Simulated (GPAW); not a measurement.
## Run report: MoTe$_{2}$, single-point calculation

The run: single-point calculation of MoTe$_{2}$ (slab, 6 atoms in the cell). Method and program: GLLB-SC model potential, plane waves, PAW (GPAW 26.7.0).

The run did not end well. The geometry comes from this level: r2scan-rvv10. Figures and captions count atoms from 1; the log counts them from 0 in places.

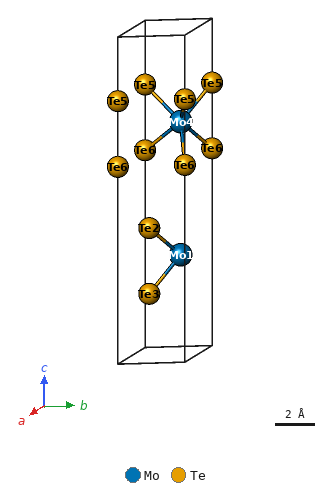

*The input geometry (ball-and-stick view of the cell of the calculation, with the vacuum cut short, seen slightly off an axis; atoms are numbered from 1 in the order of the input). An atom can appear more than once, as a periodic image.*

Outcome

- outcome: stopped at the time limit
- hardware: 1 thread of Arm Neoverse V2, 24 GiB of memory available, shared host
- wall time: 4 min
- peak memory: 0.48 GiB

What went wrong

The run was cut off by its time limit, so the output is incomplete.

The input
```python
import json
from ase import Atoms
from gpaw import GPAW, PW, FermiDirac

atoms = Atoms(['Mo', 'Te', 'Te', 'Mo', 'Te', 'Te'],
              cell=[[3.54270945, 0.0, 0.0], [-1.77135472, 3.06807638, 0.0], [0.0, 0.0, 45.53436512]],
              scaled_positions=[[0.333333333, 0.666666667, 0.227666093], [0.666666667, 0.333333333, 0.267051787], [0.666666667, 0.333333333, 0.188283915], [0.333333333, 0.666666667, 0.387254087], [0.0, 0.0, 0.426636265], [0.0, 0.0, 0.347868393]],
              pbc=True)
calc = GPAW(mode=PW(400), xc='GLLBSC', kpts={'size': (6, 6, 1), 'gamma': True},
            occupations=FermiDirac(0.02), maxiter=100, legacy_gpaw=True, txt='gpaw.txt')
atoms.calc = calc
res = {'energy': atoms.get_potential_energy(force_consistent=True)}
res['electrons'] = calc.get_number_of_electrons()
res['k'] = calc.get_ibz_k_points().tolist()
res['levels'] = [calc.get_eigenvalues(kpt=i).tolist() for i in range(len(res['k']))]
points = [[0.0, 0.0, 0.0], [0.5, 0.0, 0.0], [0.333333, 0.333333, 0.0], [0.328125, 0.335938, 0.0]]
bands = calc.fixed_density(kpts=points, symmetry='off', nbands=round(res['electrons']) // 2 + 6, convergence={'bands': -2}, txt='bands.txt')
res['points'] = [bands.get_eigenvalues(kpt=i).tolist() for i in range(len(points))]
homo, lumo = bands.get_homo_lumo()
potential = calc.hamiltonian.xc.response.calculate_discontinuity_potential(homo, lumo)
res['discontinuity'] = bands.hamiltonian.xc.response.calculate_discontinuity(potential)
json.dump(res, open('results.json', 'w'))
print('free energy (eV):', round(res['energy'], 5))
```

Command:
```bash
python run.py
```

The program's output
```
___ ___ ___ _ _ _
 |   |   |_  | | | |
 | | | | | . | | | |
 |__ |  _|___|_____|  26.7.0
 |___|_|

OpenMP: False

Versions:

Paths:

Git-hashes:

OMP_NUM_THREADS: 1

Input parameters:
  kpts: {gamma: True,
         size: (6, 6, 1)}
  maxiter: 100
  mode: {ecut: 400.0,
         name: pw}
  occupations: {fixmagmom: False,
                name: fermi-dirac,
                width: 0.02}
  xc: GLLBSC

System changes: positions, numbers, cell, pbc, initial_charges, initial_magmoms

Initialize ...

species:
  Mo:
    name:    Molybdenum
    id:
    Z:       42.0
    valence: 14
    core:    28
    charge:  0.0  # [|e|]
    compensation charges:
      type: gauss
      rc: 0.38  # [Å]
      lmax: 2
    cutoffs:
      filter: 2.16  # [Å]
      core: 1.42  # [Å]
    projectors
    | kind |    occ | energy [eV] | rcut [Å] |
    |------|--------|-------------|----------|
    |   4s |  2.000 |     -65.802 |    1.238 |
    |   5s |  1.000 |      -6.523 |    1.238 |
    |   4p |  6.000 |     -40.247 |    1.296 |
    |   5p |  0.000 |      -2.799 |    1.296 |
    |   4d |  5.000 |      -6.061 |    1.296 |
    |    d |        |      21.151 |    1.296 |

    Using partial waves for Mo as LCAO basis

  Te:
    name:    Tellurium
    id:
    Z:       52.0
    valence: 6
    core:    46
    charge:  0.0  # [|e|]
    compensation charges:
      type: gauss
      rc: 0.36  # [Å]
      lmax: 2
    cutoffs:
      filter: 2.09  # [Å]
      core: 3.17  # [Å]
    projectors
    | kind |    occ | energy [eV] | rcut [Å] |
    |------|--------|-------------|----------|
    |   5s |  2.000 |     -17.259 |    1.180 |
    |   5p |  4.000 |      -8.515 |    1.196 |
    |    s |        |       9.952 |    1.180 |
    |    p |        |      18.697 |    1.196 |
    |    d |        |       0.000 |    1.238 |

    Using partial waves for Te as LCAO basis

Reference energy: -958995.139152  # eV

Spin-paired calculation

Convergence criteria:
 Maximum [total energy] change in last 3 cyles: 0.0005 eV / valence electron
 Maximum integral of absolute [dens]ity change: 0.0001 electrons / valence electron
 Maximum integral of absolute [eigenst]ate change: 4e-08 eV^2 / valence electron
 Maximum number of scf [iter]ations: 100
 (Square brackets indicate name in SCF output, whereas a 'c' in
 the SCF output indicates the quantity has converged.)

Symmetries present (total): 2

  ( 1  1  0)  ( 1  0  0)
  ( 0 -1  0)  ( 0  1  0)
  ( 0  0  1)  ( 0  0  1)

36 k-points: 6 x 6 x 1 Monkhorst-Pack grid + [1/12,1/12,0.000000]
13 k-points in the irreducible part of the Brillouin zone
       k-points in crystal coordinates                weights
   0:     0.00000000    0.00000000    0.00000000          1/36
   1:     0.16666667   -0.33333333    0.00000000          2/36
   2:     0.16666667   -0.16666667    0.00000000          4/36
   3:     0.16666667    0.00000000    0.00000000          2/36
   4:     0.33333333   -0.33333333    0.00000000          4/36
   5:     0.33333333   -0.16666667    0.00000000          4/36
   6:     0.33333333    0.00000000    0.00000000          2/36
   7:     0.33333333    0.33333333    0.00000000          2/36
   8:     0.33333333    0.50000000    0.00000000          4/36
   9:     0.50000000    0.00000000    0.00000000          1/36
          ...
  12:     0.50000000    0.50000000    0.00000000          2/36

Wave functions: Plane wave expansion
  Cutoff energy: 400.000 eV
  Number of coefficients (min, max): 8939, 9048
  Pulay-stress correction: 0.000000 eV/Ang^3 (de/decut=0.000000)
  Using FFTW library
  ScaLapack parameters: grid=1x1, blocksize=None
  Wavefunction extrapolation:
    Improved wavefunction reuse through dual PAW basis

Occupation numbers: Fermi-Dirac:
  width: 0.0200  # eV

Eigensolver
   Davidson(niter=2)

Densities:
  Coarse grid: 18*18*216 grid
  Fine grid: 36*36*432 grid
  Total Charge: 0.000000

Density mixing:
  Method: separate
  Backend: msr1
  Linear mixing parameter: 0.05
  old densities: 10
  Width of damping distribution: 1.1
  Damping of long wavelength oscillations: 20

Hamiltonian:
  XC and Coulomb potentials evaluated on a 36*36*432 grid
  Using the GLLBSC Exchange-Correlation functional
  External potential:
    NoExternalPotential

XC parameters: GLLBSC functional being used consists of
  -----------------------------------------------------------------------
  | Weight | Module     | Description                                   |
  -----------------------------------------------------------------------
  |  1.000 | SCREENING  | GGA_X_PBE_SOL with 2 nearest neighbor stencil |
  |  1.000 | RESPONSE   | eps=0.0500 eV                                 |
  |  1.000 | XC         | GGA_C_PBE_SOL with 2 nearest neighbor stencil |
  -----------------------------------------------------------------------

Memory estimate:
  Process memory now: 138.78 MiB
  Calculator: 139.28 MiB
    Density: 36.51 MiB
      Arrays: 13.88 MiB
      Localized functions: 11.94 MiB
      Mixer: 10.68 MiB
    Hamiltonian: 9.37 MiB
      Arrays: 9.08 MiB
      XC: 0.00 MiB
      Poisson: 0.00 MiB
      vbar: 0.29 MiB
    Wavefunctions: 93.40 MiB
      Arrays psit_nG: 64.61 MiB
      Eigensolver: 5.86 MiB
      Projections: 0.63 MiB
      Projectors: 17.84 MiB
      PW-descriptor: 4.46 MiB

Total number of cores used: 1

Number of atoms: 6
Number of atomic orbitals: 42
Number of bands in calculation: 36
Number of valence electrons: 52
Bands to converge: occupied

... initialized

Initializing position-dependent things.

Density initialized from atomic densities
Creating initial wave functions:
  36 bands from LCAO basis set

       Te
         Mo

       Te

            Te

         Mo

            Te

Atomic positions and initial magnetic moments

Positions:
   0 Mo     0.000000    2.045384   10.366631    ( 0.0000,  0.0000,  0.0000)
   1 Te     1.771355    1.022692   12.160034    ( 0.0000,  0.0000,  0.0000)
   2 Te     1.771355    1.022692    8.573389    ( 0.0000,  0.0000,  0.0000)
   3 Mo     0.000000    2.045384   17.633369    ( 0.0000,  0.0000,  0.0000)
   4 Te     0.000000    0.000000   19.426611    ( 0.0000,  0.0000,  0.0000)
   5 Te     0.000000    0.000000   15.839966    ( 0.0000,  0.0000,  0.0000)

Unit cell:
           periodic     x           y           z      points  spacing
  1. axis:    yes    3.542709    0.000000    0.000000    18     0.1704
  2. axis:    yes   -1.771355    3.068076    0.000000    18     0.1704
  3. axis:    yes    0.000000    0.000000   45.534365   216     0.2108

  Lengths:   3.542709   3.542709  45.534365
  Angles:   90.000000  90.000000 120.000000

Effective grid spacing dv^(1/3) = 0.1919

iter:   1   -42.516217
iter:   2   -41.845543   -0.29  -1.17
iter:   3   -41.332543   -0.97  -1.17
iter:   4   -41.259983   -1.32  -1.43
iter:   5   -41.208971   -2.03  -1.54
iter:   6   -42.132962   -1.18  -1.60
iter:   7   -41.038830   -1.37  -1.52
iter:   8   -41.092965   -1.88  -1.79
iter:   9   -41.156083   -1.99  -1.94
iter:  10   -41.081623   -2.62  -1.94
iter:  11   -41.048649   -3.27  -2.28
iter:  12   -41.043922   -3.93  -2.71
iter:  13   -41.045274c  -4.11  -2.77
iter:  14   -41.039681c  -4.47  -2.94
iter:  15   -41.038947c  -4.82  -3.13
iter:  16   -41.038480c  -5.13  -3.19
iter:  17   -41.037394c  -4.62  -3.31
iter:  18   -41.037182c  -4.82  -3.24
iter:  19   -41.037872c  -5.46  -3.83
iter:  20   -41.039323c  -5.71  -3.75
iter:  21   -41.041364c  -5.79  -3.99
iter:  22   -41.043502c  -5.58  -3.91
iter:  23   -41.040304c  -5.83  -3.83
iter:  24   -41.040555c  -5.88  -4.06c
iter:  25   -41.039948c  -6.05  -3.98
iter:  26   -41.041693c  -6.44  -4.08c
iter:  27   -41.040216c  -7.21  -4.19c
iter:  28   -41.040809c  -7.44c -4.77c

Converged after 28 iterations.

Dipole moment: (0.943692, -0.544841, 0.001201) |e|*Ang

Energy contributions relative to reference atoms: (reference = -958995.139152)

Kinetic:        +79.237560
Potential:      -78.268950
External:        +0.000000
XC:             -37.846191
Entropy (-ST):   -0.000000
Local:           -4.163228
SIC:             +0.000000
--------------------------
Free energy:    -41.040809
Extrapolated:   -41.040809

GLLBSC response reference energy: -1.72563 eV (from HOMO)

Showing only first 2 kpts
 Kpt  Band  Eigenvalues  Occupancy
  0    24     -2.32943    2.00000
  0    25     -1.79917    2.00000
  0    26      1.41976    0.00000
  0    27      1.41977    0.00000

  1    24     -2.33852    2.00000
  1    25     -2.30038    2.00000
  1    26     -0.41764    0.00000
  1    27     -0.20882    0.00000

Fermi level: -1.19602

Gap: 1.063 eV
Transition (v -> c):
  (s=0, k=7, n=25, [0.33, 0.33, 0.00]) -> (s=0, k=7, n=26, [0.33, 0.33, 0.00])
No difference between direct/indirect transitions
```
